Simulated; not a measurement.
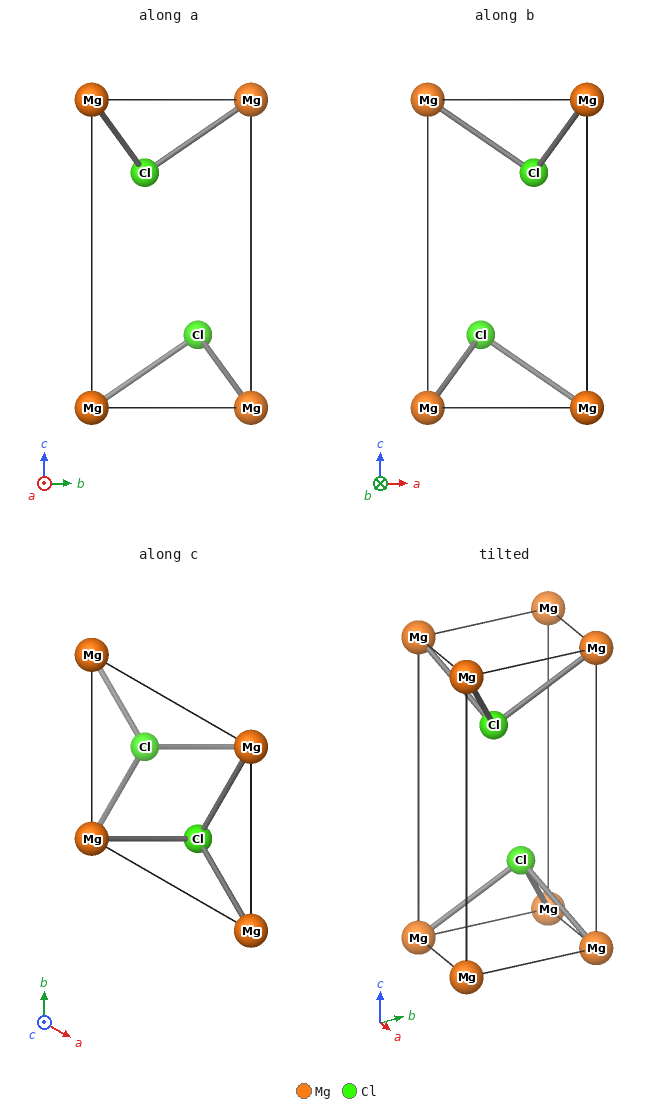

The crystal in a ball-and-stick representation, seen along the a axis, along the b axis, along the c axis and slightly off an axis. The wireframe shows the conventional unit cell.

Lattice parameters: a = 3.532 Å, b = 3.532 Å, c = 5.916 Å, α = 90.00°, β = 90.00°, γ = 120.00°.

Question: Reconstruct the structure as a table of Wyckoff sites, with free fractional coordinates to two decimals.

Answer: Space group P-3m1 (No. 164).
| atom | site | x | y | z |
| --- | --- | --- | --- | --- |
| Mg | 1a | 0.00 | 0.00 | 0.00 |
| Cl | 2d | 0.3333 | 0.6667 | 0.24 |

Origin of the cell: a structure type filled with these elements by a generator (whether the compound takes this form wasn't checked). The cell was then strained or its atoms displaced on purpose. A calculation with the program used it as input.

Timing: the r2SCAN single point behind this (3 atoms in its input) took 5.3 s of wall time on 2 threads (processor not recorded). The program was a development build.
